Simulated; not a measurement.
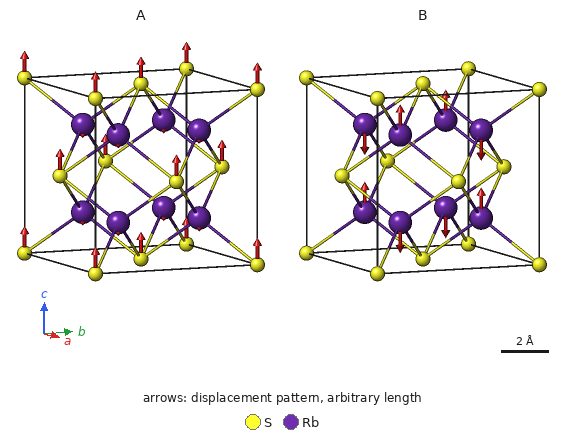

Modes of a crystal of Rb$_{2}$S (a generated structure) at a fixed volume, space group Fm-3m (No. 225), at the zone centre (one member of each degenerate set). The red arrows give the relative displacements of the atoms. The picture is a ball-and-stick view of the conventional cell (4 times the calculation's cell), seen slightly off an axis. Lengths and directions refer to the drawn axes.

Level of theory: DFT PBEsol, scalar-relativistic, plane waves, PAW.

Frequencies are those without the non-analytic (LO–TO) term.

Q: Give the symmetry species and the selection rules of each.

A: A is T₁u, infrared-active by symmetry (145 cm⁻¹). B is T₂g, Raman-active by symmetry (82 cm⁻¹). The crystal has a centre of inversion, so no mode is both.

Cost: the PBEsol phonon run behind this took 38 s of wall time on one thread (processor not recorded). Command: `dft run input.yaml --threads 1 --pin off --max-ram 1228MiB --backend cpu --events-out ev --progress --plain --runs-dir out`. The program was a development build.
